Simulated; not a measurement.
**FeO (Wuestite): how far a computed U hangs on its recipe**

Linear response gives U from how a shell's filling answers a small shift of its potential. The runs below do this for FeO (Wuestite).

Method: functionals named at each step; plane waves, U on orthogonalised atomic orbitals unless named otherwise, collinear spin, no spin–orbit coupling.

In doubt: warnings of the run leave room for a lower electronic state (step 3), so energies may not be the lowest and differences between runs may mislead.

## (1) Starting point

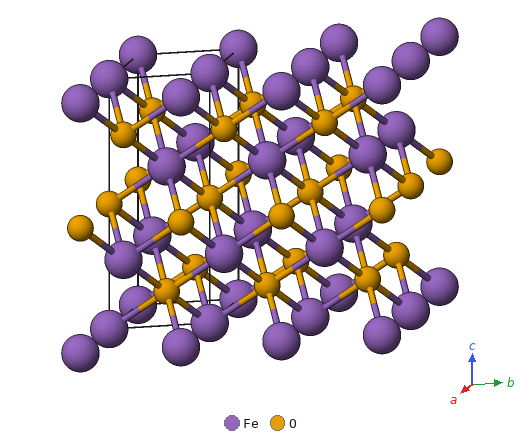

The starting structure, seen slightly off an axis (iron purple, oxygen orange). 2×3×1 cells are drawn. This picture shows the conventional cell, with its axes. Bonds to atoms that aren't drawn are left out. Some periodic images of atoms are drawn too.

Structure file:

```cif
data_structure
_symmetry_space_group_name_H-M 'R-3m:H'
_symmetry_Int_Tables_number 166
_cell_length_a 3.0376
_cell_length_b 3.0376
_cell_length_c 7.5587
_cell_angle_alpha 90.000
_cell_angle_beta 90.000
_cell_angle_gamma 120.000
_cell_volume 60.40
loop_
_atom_site_label
_atom_site_type_symbol
_atom_site_symmetry_multiplicity
_atom_site_Wyckoff_symbol
_atom_site_fract_x
_atom_site_fract_y
_atom_site_fract_z
_atom_site_occupancy
Fe1 Fe 3 a 0.00000 0.00000 0.00000 1
O1 O 3 b 0.66667 0.33333 0.83333 1
```

## (2) The magnetic state

The response depends on the magnetic state, so a state is chosen first, with a typed U.

3 starts were run under PBE with U = 4.59 eV on Fe d, ortho-atomic projectors; the lowest per atom is taken, and its run is shown. Energies are taken at zero occupation width.

Contents of input.yaml:

```yaml
crystal:
  lattice:
    - [1.518820902, 0.876891657, 2.519577285]
    - [-1.518820902, 0.876891657, 2.519577285]
    - [0.0, -3.507566628, 5.03915457]
  atoms:
    - { symbol: Fe, position: [0.0, 0.0, 0.0], spin: 4.0 }
    - { symbol: Fe, position: [0.0, 0.0, 0.5], spin: -4.0 }
    - { symbol: O, position: [0.5, 0.5, 0.25] }
    - { symbol: O, position: [0.5, 0.5, 0.75] }
magnetization:
  spin_polarized: true
kpoints:
  mp_grid: { grid: [10, 10, 5] }
hamiltonian:
  xc: pbe
  hubbard:
    sites: [{ species: Fe, l: d, u_eff: 4.59 }]
    projectors: ortho-atomic
scf:
  occupations: { method: fermi_dirac, width: 0.05 }
output:
  eigenvalues: true
  write_density: true
  write_potential: true
  elf: true
  volumetric_format: npy
```

Started as:

```sh
$ dft run input.yaml --threads 4 --pin off --max-ram 8192MiB --backend cpu --events-out ev --progress --plain --runs-dir out
```

Numbers of over 12 decimals in the logs are rounded to 6 here.

What it wrote:

```text
Engine: dft, aarch64-unknown-linux-gnu
Pseudopotentials: kind: paw
Pseudopotential: Fe, paw, valence charge 16, recommended cutoff 420 eV (normal), Fe.paw
Pseudopotential: O, paw, valence charge 6, recommended cutoff 420 eV (normal), O.paw
Functional definition: PBE
  parameter kappa = 0.804
  parameter beta = 0.066725
  exchange = pbe_x(kappa = kappa, mu = beta*pi^2/3)
  correlation = pbe_c(beta = beta)
Crystal: 4 atoms, lattice volume = 40.268 Å³
Basis set: ecut = 420 eV, 797 PW (Γ)
Bands: 32, of which v1, the nominal top of the filled ones, is band 22 counted from 1 (21 counted from 0)
Symmetry: 4 space group operations
Space group: C2/m (ITA 12), of the structure as read, at distance tolerance 3.4e-5 Å
Magnetic group: BNS 12.63 (UNI 70), of the structure as read, at distance tolerance 3.4e-5 Å
k-points: 141 of 500
Non-local potential: Fe, projectors of the file, l = 0: 3, l = 1: 2, l = 2: 3, l = 3: 1
Non-local potential: O, projectors of the file, l = 0: 2, l = 1: 2, l = 2: 1
PAW form: soft (Blöchl's): semilocal exchange-correlation on the pseudo side does not see the compensation charge
PAW one-centre angular grid: Fe, 590 points (default); XC on 64 Gauss nodes
PAW one-centre angular grid: O, 110 points (default); XC on 64 Gauss nodes
Initial density: superposition of atomic densities (chi_scale 0.1, normalization cell, long waves kept (reshape's long-wave potential 0.00 eV rms))
Starting moments: Σ|m| = 8 μB on 2 of 4 sites
Starting magnetic order: antiferromagnet; a translation exchanges its spin sublattices: spin-degenerate at every k-point
[...]
Magnetization: -0.0000 μB (22.0000 up, 22.0000 down)
Absolute magnetization: 7.4960 μB (∫|ρ↑−ρ↓|, with the PAW one-centre terms)
Spin contamination: 3.9368 ħ² per cell (⟨S²⟩ above its minimum at these occupations)
Per-site moments (μB) at R_I (Å): [(3.435886, 0.890735), (-3.432901, 0.890735), (-0.00271285, 0.890735), (-0.00271285, 0.890735)]
Free energy (F): -10091.738334 eV
Harris-Foulkes:  -10091.738334 eV  (|F-HF|=3.35e-10)
Internal energy: -10091.738334 eV  (E = F + TS)
E sigma→0 (E₀):  -10091.738334 eV
Fermi energy:    14.063018 eV
--- Per-component energies (eV) ---
  E_band       = -557.765270
  E_kinetic    = 1030.798381
  E_local      = -5218.919244  (includes V_loc(G=0)·N_el)
  E_nonlocal   = 562.940246
  E_hartree    = 2130.907358
  E_xc         = -376.170514
  E_vxc        = -482.296256  (∫ρ·V_xc dr)
  E_hubbard    = 1.558272  (on-site DFT+U / exact-exchange correction)
  E_vhub       = -25.868382  (the Hubbard potential's part of the band-sum identity)
  E_paw        = -3061.120753  (= ΣΔE_a)
  E_vpaw       = -686.241798  (= ΣTr[D̂ρ^β])
  E_aug_tail   = 0.006782  (compensation charges beyond the density's cutoff)
  E_ewald      = -5161.738862
  E_smearing   = -0.000000  (= −TS)
  E_closure    = -0.000000  (closes the sum)
  Σ components = -10091.738334   (vs F -10091.738334, Δ=0.00e0)
--- Band table (eV; the first three rows and the last of 504) ---
  k-point 0 ↑: bands = [... 18 lower, 11.2411, 11.6179, 11.8707, 12.5303, 14.9953, 16.6151, 16.6771, 17.5231, ... 6 higher]
  k-point 1 ↑: bands = [... 18 lower, 10.8187, 12.0422, 12.2573, 12.5237, 15.6827, 16.5842, 16.6388, 17.4496, ... 6 higher]
  k-point 2 ↑: bands = [... 18 lower, 10.4466, 12.2484, 12.5926, 12.6782, 16.4298, 16.5863, 17.0729, 17.3306, ... 6 higher]
  k-point 251 ↓: bands = [... 18 lower, 10.0101, 11.8953, 12.2929, 12.8173, 15.8321, 17.3849, 17.4586, 18.2204, ... 6 higher]
Occupation matrices written to <dir>
[key lines of the parts left out:]
SCF converged after 2 iterations
```

Run time: 2.8 min. Hardware: 4 threads of Arm Neoverse V2, shared host; peak memory 2 GiB.

The column dr2 measures how far the density is from self-consistency, as an energy; F and HF (Harris–Foulkes) agree once it is small.

```tsv
start	atoms	final state	energy (meV an atom)
parallel +	2	ferromagnetic	37.1
compensated q=(0,0,1/2) +−	4	antiferromagnetic	0.0
compensated q=(0,1/2,1/2) +−	4	antiferromagnetic	24.8
```

Spin moment in the sphere by atom:

```tsv
atom	spin moment in the sphere (μB)
Fe1	3.44
Fe2	-3.43
O3	0.00
O4	0.00
```

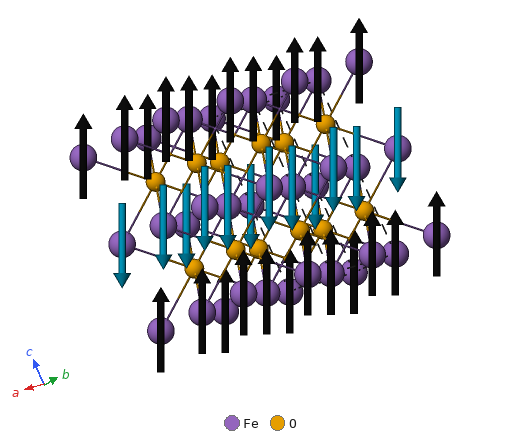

Spin moment in the sphere as arrows, the longest 3.44 μB. Up and down stand for the sign. Arrows give size and sign along the axis of quantisation, drawn up and down the page. The two directions have two colours. Bonds to atoms that aren't drawn are left out. 3×2×1 cells are drawn. Some periodic images of atoms are drawn too.

Spin density of the compensated q=(0,0,1/2) +− start:

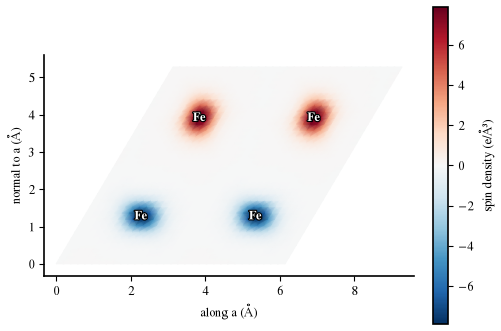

Spin density in the ac plane at fractional y = 0.000, with atoms of Fe within 0.2 Å of it. The map starts off the cell's origin, so that atoms lie inside it.

## (3) PBE

A run without U, to see what the plain functional makes of this start.

Contents of input.yaml:

```yaml
crystal:
  lattice:
    - [1.518820902, 0.876891657, 2.519577285]
    - [-1.518820902, 0.876891657, 2.519577285]
    - [0.0, -3.507566628, 5.03915457]
  atoms:
    - { symbol: Fe, position: [0.0, 0.0, 0.0], spin: 3.8 }
    - { symbol: Fe, position: [0.0, 0.0, 0.5], spin: -3.8 }
    - { symbol: O, position: [0.5, 0.5, 0.25] }
    - { symbol: O, position: [0.5, 0.5, 0.75] }
magnetization:
  spin_polarized: true
kpoints:
  mp_grid: { grid: [11, 11, 6] }
hamiltonian:
  xc: pbe
scf:
  occupations: { method: fermi_dirac, width: 0.05 }
output:
  eigenvalues: true
```

What it wrote:

```text
[...]
Crystal: 4 atoms, lattice volume = 40.268 Å³
Basis set: ecut = 420 eV, 797 PW (Γ)
Bands: 31, of which v1, the nominal top of the filled ones, is band 22 counted from 1 (21 counted from 0)
Symmetry: 4 space group operations
[...]
k-points: 204 of 726
[...]
Starting moments: Σ|m| = 7.6 μB on 2 of 4 sites
[...]
SCF iter   1: F=—  HF=-10093.757679 eV  |F-HF|=—  |Δ(HF+E_count)|=         —  Δρ=7.98e-2 (↑7.98e-2 ↓7.98e-2)  dr2=7.69e0  dr2_m=1.41e-1  M=0.000 μB ∫|m|=6.875 μB  β_m=0.30  ethr=3.10e-3  ⟨swp⟩=5.0  Hψ=44495  notcnv=0  defer=106
[...]
SCF iter  15: F=-10094.172988 eV  HF=-10094.172988 eV  |F-HF|=1.12e-9  |Δ(HF+E_count)|=   7.51e-9  Δρ=1.90e-6 (↑1.90e-6 ↓1.15e-6)  dr2=1.09e-9  dr2_m=5.30e-10  M=0.000 μB ∫|m|=7.152 μB  ethr=1.88e-10  ⟨swp⟩=6.0  Hψ=40646  notcnv=0
SCF 1 converged in 15 iterations: F = -10094.172988 eV  dr2 = 1.09e-9
[...]
WARN: an SCF from ferromagnetic starting moments (-3.80, -3.80, 0.00, 0.00 Bohr magnetons, atom by atom) was not made, by what the run has read of turns of its moments that order reads lower: the deck asks for what bars it, or types moments that do (magnetization.spin_polarized, in the input reference, names some of the keys), or the run goes by scf.lower_state_search: light, the default, which as a rule tries one only behind a close that has lost an order of both signs, or on which an open d or half-filled 4f shell of a PAW file has lost a moment that was set nearer to Hund's than to what is left; [rest of the remark cut]
SCF converged after 15 iterations
Magnetization: 0.0000 μB (22.0000 up, 22.0000 down)
Absolute magnetization: 7.1531 μB (∫|ρ↑−ρ↓|, with the PAW one-centre terms)
[...]
Per-site moments (μB) at R_I (Å): [(3.292551, 0.890735), (-3.292534, 0.890735), (-2.8301029957496635e-7, 0.890735), (-2.830102994086308e-7, 0.890735)]
Free energy (F): -10094.172988 eV
[...]
Internal energy: -10094.141714 eV  (E = F + TS)
E sigma→0 (E₀):  -10094.157351 eV
Entropy (-TS):   -0.031274 eV (-7.819 meV/atom)
Fermi energy:    14.533398 eV
[...]
--- Band table (eV; the first three rows and the last of 408) ---
  k-point 0 ↑: bands = [... 18 lower, 11.3302, 12.3603, 12.3861, 14.3763, 14.4423, 14.7921, 14.8760, 16.4736, ... 5 higher]
  k-point 1 ↑: bands = [... 18 lower, 11.4381, 12.6335, 12.6583, 14.3570, 14.4187, 14.7170, 15.3572, 16.3877, ... 5 higher]
  k-point 2 ↑: bands = [... 18 lower, 11.4892, 13.0773, 13.0941, 14.3119, 14.3709, 14.5563, 16.1998, 16.2157, ... 5 higher]
  k-point 203 ↓: bands = [... 18 lower, 12.0157, 12.9360, 13.0260, 13.9849, 15.0694, 15.2860, 16.1847, 16.2252, ... 5 higher]
```

Elapsed: 12 s, on 4 threads; peak memory 0.65 GiB; 47 s of CPU time.

Numbers from this step:

```yaml
magnetization: 0 μB
final_state: antiferromagnetic
largest_moment: 3.293 μB
```

## (4) PBE, one cell

The cheapest recipe shifts the site in the one cell.

input.yaml, as its differences from that of step 3:

```diff
@@ -13,5 +13,8 @@
 kpoints:
-  mp_grid: { grid: [11, 11, 6] }
+  mp_grid: { grid: [7, 7, 4] }
 hamiltonian:
   xc: pbe
+  hubbard:
+    sites: [{ species: Fe, l: d, u_eff: linear-response }]
+    projectors: ortho-atomic
 scf:
```

What it wrote:

```text
[...]
davidson cushion auto → off  (block headroom 9 ≥ Hubbard manifold empty extent 4; pin scf.eigensolver.cushion to override)
LR-U cycle 1: input U_eff = [0.000, 0.000] eV
Crystal: 4 atoms, lattice volume = 40.268 Å³
Basis set: ecut = 420 eV, 797 PW (Γ)
Bands: 31, of which v1, the nominal top of the filled ones, is band 22 counted from 1 (21 counted from 0)
Symmetry: 4 space group operations
[...]
k-points: 60 of 196
[...]
Starting moments: Σ|m| = 7.6 μB on 2 of 4 sites
[...]
SCF iter  26: F=-10094.176326 eV  HF=-10094.176326 eV  |F-HF|=0.00e0  |Δ(HF+E_count)|=  3.64e-12  Δρ=5.61e-8 (↑5.28e-8 ↓5.61e-8)  dr2=3.77e-12  dr2_m=5.02e-13  M=-0.000 μB ∫|m|=7.154 μB  ethr=1.00e-12  ⟨swp⟩=2.0  Hψ=6476  notcnv=0
SCF 1 converged in 26 iterations: F = -10094.176326 eV  dr2 = 3.77e-12
[...]
SCF 2 converged in 14 iterations: F = -10094.095633 eV  dr2 = 4.30e-12
[...]
SCF 3 converged in 14 iterations: F = -10094.257041 eV  dr2 = 6.08e-13
LR-U cycle 1: largest |computed − input| of the U and V asked for = 6.3231 eV
LR-U result after 1 cycle(s), on one cell, whose images are shifted too, at d_alpha = 0.0125 eV:
  orbit [0]: n₀ = 6.4563, χ₀ = -0.8991 eV⁻¹, χ = -0.1338 eV⁻¹, U = 6.323 eV, projected Ū = 6.323 eV over the magnetic orbit of site 0 (written back: yes)
[...]
Signs of the perturbation — the screened responses to the two lie 0.02 % off their mean on orbit [0]
[...]
SCF 4 converged in 40 iterations: F = -10091.176015 eV  dr2 = 6.62e-9
Symmetry: 2 space group operations
k-points: 99 of 196
[...]
SCF 5 converged in 7 iterations: F = -10091.197926 eV  dr2 = 1.27e-8
[...]
SCF 6 converged in 2 iterations: F = -10091.197926 eV  dr2 = 2.59e-9
[...]
SCF converged after 2 iterations
[...]
Magnetization: -0.0000 μB (22.0000 up, 22.0000 down)
Absolute magnetization: 7.5858 μB (∫|ρ↑−ρ↓|, with the PAW one-centre terms)
[...]
Per-site moments (μB) at R_I (Å): [(3.475116, 0.890735), (-3.475117, 0.890735), (1.9456453199241043e-6, 0.890735), (1.9456453201670643e-6, 0.890735)]
Free energy (F): -10091.197926 eV
[...]
Internal energy: -10091.197926 eV  (E = F + TS)
E sigma→0 (E₀):  -10091.197926 eV
Fermi energy:    13.818031 eV
[...]
--- Band table (eV; the first three rows and the last of 198) ---
  k-point 0 ↑: bands = [... 18 lower, 11.3438, 11.3734, 11.7798, 12.0674, 15.0235, 17.3716, 17.4507, 18.0772, ... 5 higher]
  k-point 1 ↑: bands = [... 18 lower, 10.8374, 11.7010, 12.2234, 12.2959, 16.0506, 17.3084, 17.4245, 17.9850, ... 5 higher]
  k-point 2 ↑: bands = [... 18 lower, 10.5679, 11.6652, 12.4661, 12.5566, 17.1393, 17.3991, 17.5937, 17.8939, ... 5 higher]
  k-point 98 ↓: bands = [... 18 lower, 10.1373, 11.6607, 11.8984, 12.2296, 16.9687, 17.8462, 18.1995, 19.0585, ... 5 higher]
Occupation matrices written to <dir>
```

Wall time 70 s (4 threads); peak memory 0.95 GiB.

Site by site:

```tsv
site	electrons	χ₀ (1/eV)	χ (1/eV)	U (eV)
Fe1	6.456	-0.8991	-0.1338	6.32
Fe2	6.456	-0.8991	-0.1338	6.32
```

For Fe1 the on-site elements alone give 1/χ₀ − 1/χ = 6.36 eV, the inverses of the full matrices 4.58 eV, and the program reports 6.32 eV, after an interpolation towards a dense mesh that it makes on unshifted meshes and on single cells of several shells. The state, moments and gap printed next belong to the closing SCF at this U.

Numbers from this step:

```
magnetization  : 0 μB
final state    : antiferromagnetic
largest moment : 3.475 μB
```

U on Fe is 6.32 eV. All images of the site are shifted together here, so the value is not converged.

The run warns that the state on which the response was measured is in doubt.

## (5) PBE, q-mesh 3×3×2

A mesh of wavevectors stands for a supercell in which the shifted site is farther from its images.

input.yaml, as its differences from that of step 4:

```diff
@@ -13,3 +13,3 @@
 kpoints:
-  mp_grid: { grid: [7, 7, 4] }
+  mp_grid: { grid: [9, 9, 4] }
 hamiltonian:
@@ -19,2 +19,3 @@
     projectors: ortho-atomic
+    lr: { qmesh: [3, 3, 2] }
 scf:
```

What it wrote:

```text
[...]
LR-U cycle 1: input U_eff = [0.000, 0.000] eV
Crystal: 4 atoms, lattice volume = 40.268 Å³
Basis set: ecut = 420 eV, 797 PW (Γ)
Bands: 31, of which v1, the nominal top of the filled ones, is band 22 counted from 1 (21 counted from 0)
Symmetry: 4 space group operations
[...]
k-points: 95 of 324
[...]
Starting moments: Σ|m| = 7.6 μB on 2 of 4 sites
[...]
SCF iter  27: F=-10094.170069 eV  HF=-10094.170069 eV  |F-HF|=3.64e-12  |Δ(HF+E_count)|=  1.82e-12  Δρ=4.28e-8 (↑3.34e-8 ↓4.28e-8)  dr2=1.29e-12  dr2_m=2.61e-13  M=-0.000 μB ∫|m|=7.150 μB  ethr=1.00e-12  ⟨swp⟩=2.0  Hψ=10290  notcnv=0
SCF 1 converged in 27 iterations: F = -10094.170069 eV  dr2 = 1.29e-12
[...]
LR-U reference ψ shed before the perturbed-orbit SCFs — 0.07 GiB of wavefunction and exchange-operator storage released
NSCF: frozen V_eff on 95 k-points
[...]
DFPT response loops at q = (0, 0.333333, 0) (fractional): preconditioner auto → Kerker (q_TF=auto, 2.769 Å⁻¹) (partly filled bands, converged f_vac=0.000); β = 1.00, the filter's whole step (`scf.mixing.beta` (0.30) is not read by the response loops under this deck's `scf.mixing.preconditioner`; to damp them name `kerker` or `kerker_dos`, under which they read `scf.mixing.beta`, and type it under 1.00, their step now; both keys bind the ground state too); Broyden in place of MSR1
[...]
LR-U cycle 1: largest |computed − input| of the U and V asked for = 5.4281 eV
LR-U result after 1 cycle(s), on the 3×3×2 q mesh at shift [0, 0, 0]:
[...]
q = [0.0000, 0.0000, 0.0000], weight 0.0556: sites [0] shifted on 95 pairs of k-points with 31 bands, 10 passes, the loops' stops and last bands leave some 1.9e-5 eV⁻¹ in χ
[...]
SCF 2 converged in 35 iterations: F = -10091.448634 eV  dr2 = 3.14e-8
[...]
Symmetry: 2 space group operations
k-points: 163 of 324
[...]
SCF 3 converged in 7 iterations: F = -10091.469340 eV  dr2 = 1.85e-8
[...]
SCF 4 converged in 2 iterations: F = -10091.469340 eV  dr2 = 2.51e-9
[...]
SCF converged after 2 iterations
[...]
Magnetization: -0.0000 μB (22.0000 up, 22.0000 down)
Absolute magnetization: 7.5396 μB (∫|ρ↑−ρ↓|, with the PAW one-centre terms)
[...]
Per-site moments (μB) at R_I (Å): [(3.455101, 0.890735), (-3.455099, 0.890735), (2.466449567781679e-7, 0.890735), (2.466449569107734e-7, 0.890735)]
Free energy (F): -10091.469340 eV
[...]
Internal energy: -10091.469340 eV  (E = F + TS)
E sigma→0 (E₀):  -10091.469340 eV
Fermi energy:    13.912745 eV
[...]
--- Band table (eV; the first three rows and the last of 326) ---
  k-point 0 ↑: bands = [... 18 lower, 11.2907, 11.5525, 11.7936, 12.2569, 15.0095, 16.9996, 17.0603, 17.7726, ... 5 higher]
  k-point 1 ↑: bands = [... 18 lower, 10.7746, 11.9670, 12.2689, 12.3416, 16.0261, 16.9485, 17.0294, 17.6722, ... 5 higher]
  k-point 2 ↑: bands = [... 18 lower, 10.4755, 11.9607, 12.5093, 12.6078, 16.8100, 17.0026, 17.5713, 17.5719, ... 5 higher]
  k-point 162 ↓: bands = [... 18 lower, 10.5445, 11.4302, 11.8468, 12.3940, 17.2205, 17.3305, 17.9730, 18.7385, ... 5 higher]
Occupation matrices written to <dir>
```

The job ended after 6.1 min (4 threads; peak memory 1.4 GiB; 24 min of CPU time).

The response of each shell:

```tsv
site	electrons	χ₀ (1/eV)	χ (1/eV)	U (eV)
Fe1	6.456	-2.393	-0.1739	5.43
Fe2	6.456	-2.393	-0.1739	5.43
```

For Fe1 the on-site elements alone give 1/χ₀ − 1/χ = 5.33 eV, the inverses of the full matrices 5.29 eV, and the program reports 5.43 eV, after an interpolation towards a dense mesh that it makes on unshifted meshes and on single cells of several shells. The state, moments and gap printed next belong to the closing SCF at this U.

Numbers from this step:

```yaml
magnetization: 0 μB
final_state: antiferromagnetic
largest_moment: 3.455 μB
```

U on Fe is 5.43 eV here against 6.32 eV (-14 %) in the run that differs in the way the response is sampled and in its k-mesh (PBE, one cell), at 5.4 times its CPU time.

The run warns that the state on which the response was measured is in doubt.

## (6) PBE, shifted q-mesh 3×3×2

A mesh of wavevectors stands for a supercell in which the shifted site is farther from its images; shifted off q = 0, it leaves out the wavevector at which all images move together.

input.yaml, as its differences from that of step 5:

```diff
@@ -13,3 +13,3 @@
 kpoints:
-  mp_grid: { grid: [9, 9, 4] }
+  mp_grid: { grid: [12, 12, 4] }
 hamiltonian:
@@ -19,3 +19,3 @@
     projectors: ortho-atomic
-    lr: { qmesh: [3, 3, 2] }
+    lr: { qmesh: [3, 3, 2], qmesh_shift: [0.5, 0.5, 0.5] }
 scf:
```

What it wrote:

```text
Engine: dft, aarch64-unknown-linux-gnu
Pseudopotentials: kind: paw
Pseudopotential: Fe, paw, valence charge 16, recommended cutoff 420 eV (normal), Fe.paw
Pseudopotential: O, paw, valence charge 6, recommended cutoff 420 eV (normal), O.paw
Functional definition: PBE
  parameter kappa = 0.804
  parameter beta = 0.066725
  exchange = pbe_x(kappa = kappa, mu = beta*pi^2/3)
  correlation = pbe_c(beta = beta)
davidson cushion auto → off  (block headroom 9 ≥ Hubbard manifold empty extent 4; pin scf.eigensolver.cushion to override)
[...]
SCF 2 converged in 107 iterations: F = -10091.442203 eV  dr2 = 1.62e-8
Symmetry: 2 space group operations
k-points: 292 of 576
[...]
Starting moments: Σ|m| = 7.6 μB on 2 of 4 sites; this step starts from the density that it was given
[...]
the translation (0, 0, 0.5) carries every atom to within crystal.symmetry.tolerance of an atom of its element with the starting moment reversed, but both spin channels are solved: the run starts from a saved state that isn't shown to keep it, or this solve from the single point that its walk made first
[...]
```

Elapsed: 9.8 min, on 4 threads; peak memory 2.4 GiB.

The run was stopped unfinished when the time set aside for it ran out, so what it printed is not taken as a result.

(Part 1 of 2 ends here.)

[Logs and program files are shortened in this print: banners, set-up blocks, solver, clock and traceback lines can be left out without a mark of their own.]

[Logs are printed without paths, hosts, clocks, repeated set-up lines and the standing remarks that a program may print on its own settings, such as how far it seeks lower states.]

[Hosts, paths, dates, database ids (printed as entryN), source tags and the programs' standing remarks are cut or masked in the printed files.]

[Where a cell is said to come from a database of computed structures, the database is the Materials Project.]
